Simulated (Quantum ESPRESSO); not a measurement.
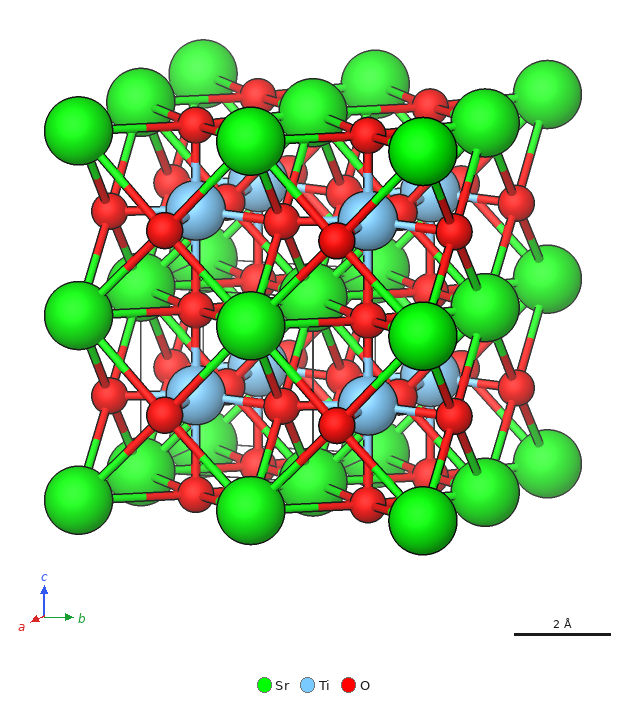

Fig. 1: The starting structure (ball-and-stick view of the cell of the calculation, repeated 2 × 2 × 2, seen slightly off an axis).

## Geometry relaxation, with input and output: SrTiO3 (part 1 of 3)

SrTiO3 (P4mm, 5 atoms in the cell), computed with Kohn-Sham DFT of a periodic cell, LDA, PseudoDojo 0.4.1 SR LDA standard, no spin polarisation (Quantum ESPRESSO 7.5).

## Input file
```
&CONTROL
  calculation = 'relax'
  prefix = 'pwscf'
  outdir = './tmp'
  pseudo_dir = './pseudo'
  tprnfor = .true.
  disk_io = 'low'
  nstep = 40
  forc_conv_thr = 0.0004
  etot_conv_thr = 1d-05
/
&SYSTEM
  ibrav = 0
  nat = 5
  ntyp = 3
  ecutwfc = 84
  nbnd = 28
  occupations = 'smearing'
  smearing = 'gaussian'
  degauss = 0.00146997
/
&ELECTRONS
  conv_thr = 1d-09
  electron_maxstep = 120
  mixing_beta = 0.5
/
&IONS
  ion_dynamics = 'bfgs'
/
ATOMIC_SPECIES
Sr    87.6200 Sr.upf
Ti    47.8670 Ti.upf
O     15.9990 O.upf
CELL_PARAMETERS angstrom
   3.8282825000    0.0000000000    0.0000000000
   0.0000000000    3.8282825000    0.0000000000
   0.0000000000    0.0000000000    3.9152450000
ATOMIC_POSITIONS crystal
Sr     0.0000000000    0.0000000000    0.0000000000
Ti     0.5000000000    0.5000000000    0.5200000000
O      0.5000000000    0.5000000000    0.9820000000
O      0.5000000000    0.0000000000    0.4880000000
O      0.0000000000    0.5000000000    0.4880000000
K_POINTS automatic
6 6 6 0 0 0
```

Run on 1 thread of AMD EPYC 7571, 176 GiB of memory available, shared host.

Launch command:
```bash
OMP_NUM_THREADS=1 pw.x -in pw.in > pw.out
```

## Output
```
This program is part of the open-source Quantum ESPRESSO suite
     for quantum simulation of materials; please cite
         "P. Giannozzi et al., J. Phys.:Condens. Matter 21 395502 (2009);
         "P. Giannozzi et al., J. Phys.:Condens. Matter 29 465901 (2017);
         "P. Giannozzi et al., J. Chem. Phys. 152 154105 (2020);
          URL
     in publications or presentations arising from this work. More details at

     Message from routine setup:
     using ibrav=0 with symmetry is DISCOURAGED, use correct ibrav instead

     G-vector sticks info
     --------------------
     sticks:   dense  smooth     PW     G-vecs:    dense   smooth      PW
     Sum        1405    1405    421                40207    40207    6379

     Using Slab Decomposition

     bravais-lattice index     =            0
     lattice parameter (alat)  =       7.2344  a.u.
     unit-cell volume          =     387.2251 (a.u.)^3
     number of atoms/cell      =            5
     number of atomic types    =            3
     number of electrons       =        40.00
     number of Kohn-Sham states=           28
     kinetic-energy cutoff     =      84.0000  Ry
     charge density cutoff     =     336.0000  Ry
     scf convergence threshold =      1.0E-09
     mixing beta               =       0.5000
     number of iterations used =            8  plain     mixing
     energy convergence thresh.=      1.0E-05
     force convergence thresh. =      4.0E-04
     Exchange-correlation= SLA  PW   NOGX NOGC
                           (   1   4   0   0   0   0   0)
     nstep                     =           40

     celldm(1)=   7.234405  celldm(2)=   0.000000  celldm(3)=   0.000000
     celldm(4)=   0.000000  celldm(5)=   0.000000  celldm(6)=   0.000000

     crystal axes: (cart. coord. in units of alat)
               a(1) = (   1.000000   0.000000   0.000000 )
               a(2) = (   0.000000   1.000000   0.000000 )
               a(3) = (   0.000000   0.000000   1.022716 )

     reciprocal axes: (cart. coord. in units 2 pi/alat)
               b(1) = (  1.000000  0.000000  0.000000 )
               b(2) = (  0.000000  1.000000  0.000000 )
               b(3) = (  0.000000  0.000000  0.977789 )

     PseudoPot. # 1 for Sr read from file:
     Sr.upf
     Pseudo is Norm-conserving + core correction, Zval = 10.0
     Generated using ONCVPSP code by D. R. Hamann
     Using radial grid of 1812 points,  6 beta functions with:
                l(1) =   0
                l(2) =   0
                l(3) =   1
                l(4) =   1
                l(5) =   2
                l(6) =   2

     PseudoPot. # 2 for Ti read from file:
     Ti.upf
     Pseudo is Norm-conserving + core correction, Zval = 12.0
     Generated using ONCVPSP code by D. R. Hamann
     Using radial grid of 1568 points,  6 beta functions with:
                l(1) =   0
                l(2) =   0
                l(3) =   1
                l(4) =   1
                l(5) =   2
                l(6) =   2

     PseudoPot. # 3 for O  read from file:
     O.upf
     Pseudo is Norm-conserving + core correction, Zval =  6.0
     Generated using ONCVPSP code by D. R. Hamann
     Using radial grid of  926 points,  5 beta functions with:
                l(1) =   0
                l(2) =   0
                l(3) =   1
                l(4) =   1
                l(5) =   2

     atomic species   valence    mass     pseudopotential
     Sr               10.00    87.62000     Sr( 1.00)
     Ti               12.00    47.86700     Ti( 1.00)
     O                 6.00    15.99900     O ( 1.00)

      8 Sym. Ops. (no inversion) found

   Cartesian axes

     site n.     atom                  positions (alat units)
         1        Sr     tau(   1) = (   0.0000000   0.0000000   0.0000000  )
         2        Ti     tau(   2) = (   0.5000000   0.5000000   0.5318122  )
         3        O      tau(   3) = (   0.5000000   0.5000000   1.0043069  )
         4        O      tau(   4) = (   0.5000000   0.0000000   0.4990853  )
         5        O      tau(   5) = (   0.0000000   0.5000000   0.4990853  )

     number of k points=    40  Gaussian smearing, width (Ry)=  0.0015
                       cart. coord. in units 2pi/alat
        k(    1) = (   0.0000000   0.0000000   0.0000000), wk =   0.0092593
        k(    2) = (   0.0000000   0.0000000   0.1629648), wk =   0.0185185
        k(    3) = (   0.0000000   0.0000000   0.3259296), wk =   0.0185185
        k(    4) = (   0.0000000   0.0000000  -0.4888944), wk =   0.0092593
        k(    5) = (   0.0000000   0.1666667   0.0000000), wk =   0.0370370
        k(    6) = (   0.0000000   0.1666667   0.1629648), wk =   0.0740741
        k(    7) = (   0.0000000   0.1666667   0.3259296), wk =   0.0740741
        k(    8) = (   0.0000000   0.1666667  -0.4888944), wk =   0.0370370
        k(    9) = (   0.0000000   0.3333333   0.0000000), wk =   0.0370370
        k(   10) = (   0.0000000   0.3333333   0.1629648), wk =   0.0740741
        k(   11) = (   0.0000000   0.3333333   0.3259296), wk =   0.0740741
        k(   12) = (   0.0000000   0.3333333  -0.4888944), wk =   0.0370370
        k(   13) = (   0.0000000  -0.5000000   0.0000000), wk =   0.0185185
        k(   14) = (   0.0000000  -0.5000000   0.1629648), wk =   0.0370370
        k(   15) = (   0.0000000  -0.5000000   0.3259296), wk =   0.0370370
        k(   16) = (   0.0000000  -0.5000000  -0.4888944), wk =   0.0185185
        k(   17) = (   0.1666667   0.1666667   0.0000000), wk =   0.0370370
        k(   18) = (   0.1666667   0.1666667   0.1629648), wk =   0.0740741
        k(   19) = (   0.1666667   0.1666667   0.3259296), wk =   0.0740741
        k(   20) = (   0.1666667   0.1666667  -0.4888944), wk =   0.0370370
        k(   21) = (   0.1666667   0.3333333   0.0000000), wk =   0.0740741
        k(   22) = (   0.1666667   0.3333333   0.1629648), wk =   0.1481481
        k(   23) = (   0.1666667   0.3333333   0.3259296), wk =   0.1481481
        k(   24) = (   0.1666667   0.3333333  -0.4888944), wk =   0.0740741
        k(   25) = (   0.1666667  -0.5000000   0.0000000), wk =   0.0370370
        k(   26) = (   0.1666667  -0.5000000   0.1629648), wk =   0.0740741
        k(   27) = (   0.1666667  -0.5000000   0.3259296), wk =   0.0740741
        k(   28) = (   0.1666667  -0.5000000  -0.4888944), wk =   0.0370370
        k(   29) = (   0.3333333   0.3333333   0.0000000), wk =   0.0370370
        k(   30) = (   0.3333333   0.3333333   0.1629648), wk =   0.0740741
        k(   31) = (   0.3333333   0.3333333   0.3259296), wk =   0.0740741
        k(   32) = (   0.3333333   0.3333333  -0.4888944), wk =   0.0370370
        k(   33) = (   0.3333333  -0.5000000   0.0000000), wk =   0.0370370
        k(   34) = (   0.3333333  -0.5000000   0.1629648), wk =   0.0740741
        k(   35) = (   0.3333333  -0.5000000   0.3259296), wk =   0.0740741
        k(   36) = (   0.3333333  -0.5000000  -0.4888944), wk =   0.0370370
        k(   37) = (  -0.5000000  -0.5000000   0.0000000), wk =   0.0092593
        k(   38) = (  -0.5000000  -0.5000000   0.1629648), wk =   0.0185185
        k(   39) = (  -0.5000000  -0.5000000   0.3259296), wk =   0.0185185
        k(   40) = (  -0.5000000  -0.5000000  -0.4888944), wk =   0.0092593

     Dense  grid:    40207 G-vectors     FFT dimensions: (  45,  45,  45)

     Initial potential from superposition of free atoms

     starting charge      39.9915, renormalised to      40.0000
     Starting wfcs are   27 randomized atomic wfcs +    1 random wfcs

     Self-consistent Calculation

     iteration #  1     ecut=    84.00 Ry     beta= 0.50
     Davidson diagonalization with overlap
     ethr =  1.00E-02,  avg # of iterations =  5.4

     total energy              =    -286.37769222 Ry
     estimated scf accuracy    <       1.62734803 Ry

     iteration #  2     ecut=    84.00 Ry     beta= 0.50
     Davidson diagonalization with overlap
     ethr =  4.07E-03,  avg # of iterations =  2.0

     total energy              =    -286.35794473 Ry
     estimated scf accuracy    <       3.04418743 Ry

     iteration #  3     ecut=    84.00 Ry     beta= 0.50
     Davidson diagonalization with overlap
     ethr =  4.07E-03,  avg # of iterations =  2.0

     total energy              =    -287.02143237 Ry
     estimated scf accuracy    <       0.17389214 Ry

     iteration #  4     ecut=    84.00 Ry     beta= 0.50
     Davidson diagonalization with overlap
     ethr =  4.35E-04,  avg # of iterations =  2.1

     total energy              =    -287.00635432 Ry
     estimated scf accuracy    <       0.04842840 Ry

     iteration #  5     ecut=    84.00 Ry     beta= 0.50
     Davidson diagonalization with overlap
     ethr =  1.21E-04,  avg # of iterations =  2.5

     total energy              =    -287.02043685 Ry
     estimated scf accuracy    <       0.00937614 Ry

     iteration #  6     ecut=    84.00 Ry     beta= 0.50
     Davidson diagonalization with overlap
     ethr =  2.34E-05,  avg # of iterations =  3.8

     total energy              =    -287.01964627 Ry
     estimated scf accuracy    <       0.00301663 Ry

     iteration #  7     ecut=    84.00 Ry     beta= 0.50
     Davidson diagonalization with overlap
     ethr =  7.54E-06,  avg # of iterations =  3.0

     total energy              =    -287.02008644 Ry
     estimated scf accuracy    <       0.00002272 Ry

     iteration #  8     ecut=    84.00 Ry     beta= 0.50
     Davidson diagonalization with overlap
     ethr =  5.68E-08,  avg # of iterations =  4.2

     total energy              =    -287.02009693 Ry
     estimated scf accuracy    <       0.00006191 Ry

     iteration #  9     ecut=    84.00 Ry     beta= 0.50
     Davidson diagonalization with overlap
     ethr =  5.68E-08,  avg # of iterations =  2.3

     total energy              =    -287.02009833 Ry
     estimated scf accuracy    <       0.00000789 Ry

     iteration # 10     ecut=    84.00 Ry     beta= 0.50
     Davidson diagonalization with overlap
     ethr =  1.97E-08,  avg # of iterations =  1.8

     total energy              =    -287.02009961 Ry
     estimated scf accuracy    <       0.00000002 Ry

[... 78 further cycles ...]
     iteration #  7     ecut=    84.00 Ry     beta= 0.50
     Davidson diagonalization with overlap
     ethr =  2.55E-12,  avg # of iterations =  1.9

     total energy              =    -287.02166402 Ry
     estimated scf accuracy    <          2.9E-11 Ry

     iteration #  8     ecut=    84.00 Ry     beta= 0.50
     Davidson diagonalization with overlap
     ethr =  1.00E-13,  avg # of iterations =  2.0

     End of self-consistent calculation

          k = 0.0000 0.0000 0.0000 (  5009 PWs)   bands (ev):

   -45.3686 -22.1984 -22.0088 -22.0054 -22.0054  -7.0231  -5.9804  -5.9397
    -4.2430  -4.2324  -4.2324   7.2695   7.3729   7.3729   8.8708   8.8742
     8.8742   9.7361   9.7478   9.7478  12.1436  12.3438  12.3438  14.9536
    15.0518  15.4501  15.6645  16.5206

          k = 0.0000 0.0000 0.1630 (  5045 PWs)   bands (ev):

   -45.3682 -22.2185 -22.0046 -22.0046 -22.0002  -7.0724  -5.9698  -5.9221
    -4.2202  -4.2202  -4.0346   6.9246   7.3356   7.3356   8.5472   8.5472
     8.6368   9.0169   9.6768   9.6768  12.1859  12.8563  12.8563  15.0768
    15.6718  15.9113  16.1096  17.1534

          k = 0.0000 0.0000 0.3259 (  5050 PWs)   bands (ev):

   -45.3674 -22.2571 -22.0030 -22.0030 -21.9843  -7.2398  -5.9485  -5.7236
    -4.1956  -4.1956  -3.6925   6.2010   7.2633   7.2633   8.0089   8.0330
     8.0330   8.2294   9.5651   9.5651  12.2737  13.7481  13.7481  15.0897
    16.7458  16.8726  17.1057  18.7823

          k = 0.0000 0.0000-0.4889 (  5054 PWs)   bands (ev):

   -45.3670 -22.2757 -22.0022 -22.0022 -21.9767  -7.3359  -5.9378  -5.5762
    -4.1831  -4.1831  -3.5462   5.8195   7.2306   7.2306   7.6289   7.8145
     7.8145   8.0481   9.5174   9.5174  12.3195  14.1655  14.1655  15.0931
    17.2319  17.3749  17.6502  18.3837

          k = 0.0000 0.1667 0.0000 (  5039 PWs)   bands (ev):

   -45.3680 -22.2164 -22.0089 -22.0044 -22.0016  -7.0459  -5.9675  -5.9366
    -4.2295  -4.2169  -4.0161   6.9724   7.2403   7.3457   8.4203   8.5496
     8.6820   9.0779   9.5384   9.6415  12.3811  12.7832  12.8089  14.9960
    15.7461  15.9729  16.1515  17.1885

          k = 0.0000 0.1667 0.1630 (  5041 PWs)   bands (ev):

   -45.3676 -22.2226 -22.0276 -22.0036 -21.9881  -7.0305  -6.0125  -5.9107
    -4.2038  -4.0976  -3.9704   6.7205   7.0922   7.3100   7.8575   8.2988
     8.8428   8.9140   9.3192   9.4034  12.7612  12.9266  13.0860  15.4292
    16.1341  16.3464  16.5683  17.5671

          k = 0.0000 0.1667 0.3259 (  5056 PWs)   bands (ev):

   -45.3668 -22.2413 -22.0323 -22.0020 -21.9870  -7.0979  -5.9635  -5.8216
    -4.1773  -4.0402  -3.7325   6.1325   6.7488   7.2398   7.2547   7.8557
     8.2337   8.9405   9.1744   9.2325  12.8573  13.7613  13.7714  15.5842
    17.1328  17.1859  17.5512  18.6231

          k = 0.0000 0.1667-0.4889 (  5052 PWs)   bands (ev):

   -45.3665 -22.2533 -22.0262 -22.0012 -21.9921  -7.1640  -5.9037  -5.7528
    -4.1640  -4.0267  -3.6150   5.7987   6.4912   7.1055   7.2088   7.6549
     8.0417   8.9731   9.0390   9.1696  12.8917  14.1560  14.1685  15.6024
    17.5914  17.6652  18.1151  18.7799

          k = 0.0000 0.3333 0.0000 (  5031 PWs)   bands (ev):

   -45.3669 -22.2551 -22.0062 -22.0023 -21.9937  -7.2056  -5.9097  -5.7377
    -4.2000  -4.1854  -3.6697   6.1368   7.1993   7.3054   7.7833   7.9669
     8.1425   8.2253   9.3270   9.4479  12.4729  13.7981  13.8052  15.0059
    16.7855  17.0502  17.1798  18.4398

          k = 0.0000 0.3333 0.1630 (  5034 PWs)   bands (ev):

   -45.3665 -22.2407 -22.0343 -22.0015 -21.9927  -7.0806  -5.9512  -5.8074
    -4.1705  -4.0555  -3.7068   6.0747   6.7212   7.2005   7.2706   7.8075
     8.2526   8.8637   9.1086   9.1193  12.9390  13.8198  13.8516  15.5152
    17.1293  17.2914  17.6014  18.6135

          k = 0.0000 0.3333 0.3259 (  5043 PWs)   bands (ev):

   -45.3658 -22.2103 -22.0685 -22.0139 -22.0000  -6.8366  -6.1051  -5.8153
    -4.1403  -3.8318  -3.7488   5.7850   6.1478   6.4817   7.1947   7.4988
     8.3226   8.6313   8.8123   9.6573  13.7484  13.8708  14.1599  15.9284
    17.7979  18.0406  18.5037  18.8265

          k = 0.0000 0.3333-0.4889 (  5030 PWs)   bands (ev):

   -45.3654 -22.1960 -22.0738 -22.0353 -21.9992  -6.7452  -6.0679  -5.8912
    -4.1251  -3.7832  -3.7052   5.5913   5.7770   6.2926   7.1572   7.3466
     8.3839   8.5917   8.7059   9.8146  13.8518  14.1768  14.4116  16.0081
    18.2384  18.4147  18.5256  19.4976

          k = 0.0000-0.5000 0.0000 (  5034 PWs)   bands (ev):

   -45.3664 -22.2753 -22.0046 -22.0012 -21.9888  -7.3079  -5.8948  -5.5595
    -4.1837  -4.1695  -3.5247   5.6988   7.2050   7.3106   7.4960   7.6882
     7.7704   8.0185   9.2541   9.3831  12.5220  14.2675  14.2962  14.9979
    17.2067  17.6258  17.7674  18.3351

          k = 0.0000-0.5000 0.1630 (  5044 PWs)   bands (ev):

   -45.3660 -22.2541 -22.0233 -22.0047 -22.0005  -7.1515  -5.8748  -5.7238
    -4.1536  -4.0394  -3.5869   5.6817   6.4771   7.0265   7.2797   7.5503
     8.0527   8.8898   8.9446   9.0121  12.9775  14.2751  14.3074  15.5199
    17.5238  17.8410  18.2217  18.7134

          k = 0.0000-0.5000 0.3259 (  5016 PWs)   bands (ev):

   -45.3652 -22.1989 -22.0601 -22.0494 -21.9989  -6.7606  -5.9894  -5.9309
    -4.1216  -3.8104  -3.6693   5.6304   5.6337   6.3251   7.2037   7.2892
     8.3942   8.5606   8.6662   9.7714  13.7935  14.2893  14.4842  15.9908
    18.2987  18.3223  18.5597  19.4371

          k = 0.0000-0.5000-0.4889 (  5032 PWs)   bands (ev):

   -45.3648 -22.1461 -22.0971 -22.0784 -21.9982  -6.4159  -6.1242  -6.1036
    -4.1054  -3.7129  -3.6806   5.3226   5.5512   5.9485   7.1581   7.1649
     8.5379   8.5580   8.5648  10.0364  14.1818  14.2962  14.6552  16.0881
    18.1873  18.5441  18.9429  19.9908

          k = 0.1667 0.1667 0.0000 (  5025 PWs)   bands (ev):

   -45.3675 -22.2208 -22.0283 -22.0073 -21.9890  -7.0050  -6.0144  -5.9071
    -4.2173  -4.1155  -3.9435   6.7363   7.1369   7.2121   7.8759   8.2091
     8.6601   8.9191   9.3824   9.5088  12.7429  12.9192  13.1079  15.3114
    16.2617  16.4455  16.5386  17.5876

          k = 0.1667 0.1667 0.1630 (  5039 PWs)   bands (ev):
```

Time and hardware: the LDA relaxation behind this (5 atoms in its input) took 27 min on one thread of AMD EPYC 7571. The machine was shared with other jobs.
